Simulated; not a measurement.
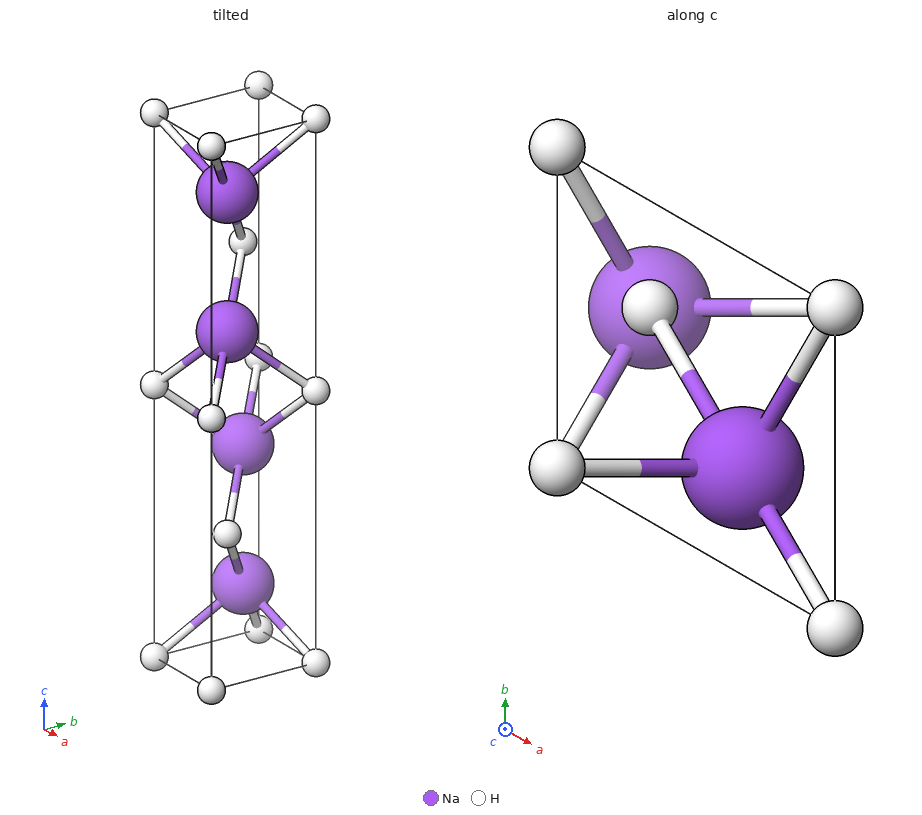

Shown here is a ball-and-stick view of the crystal, taken slightly off an axis and along the c axis. The edges of the conventional unit cell are marked. Cell: a = 3.38 Å, b = 3.38 Å, c = 11.49 Å, α = 90.00°, β = 90.00°, γ = 120.00°.

The cell started as a structure type filled with these elements by a generator (whether the compound takes this form wasn't checked). Earlier steps of the study may have refined or changed the cell and positions. The program was used for an electronic-structure calculation on it.

Q: Explain the picture.

A: Chemical formula NaH. It belongs to space group P6_3/mmc (No. 194) and has a primitive hexagonal lattice. Content of the cell: 4 Na, 4 H (Z = 4). Each Na atom is coordinated by six H in an octahedral arrangement at about 2.4 Å. H is coordinated by six Na at about 2.4 Å. The bonds build a three-dimensional framework.

The calculation used DFT PBE, scalar-relativistic, plane waves, PAW, with plane waves to 420 eV, a 12×12×2 k-point grid, Gaussian smearing of 0.02 eV, no spin polarisation.

Q: Predict the gap.

A: An insulator at this level, with a gap of 3.52 eV, indirect.

Q: List the Bader charges.

A: Na +0.80 e; H -0.80 e.

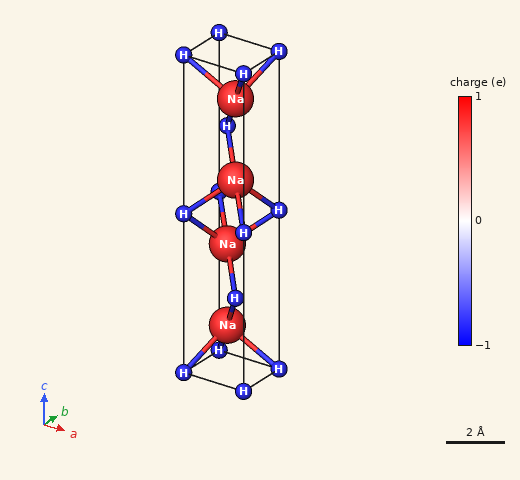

The atoms coloured by those charges. The run's cell of 8 atoms is drawn.

Q: Is this an equilibrium geometry for the method given?

A: Yes. All forces vanish to within 0.01 eV/Å. The pressure is 0.0 GPa, close to zero.

Run time: the PBE single point behind this (8 atoms in its input) took 59 s of wall time on one thread of Arm Neoverse V1, with a peak memory of 0.53 GiB. Launch command: `dft run input.yaml --threads 1 --pin off --max-ram 2560MiB --backend cpu --events-out ev --progress --plain --runs-dir out`. The host was shared, and the program was a development build.
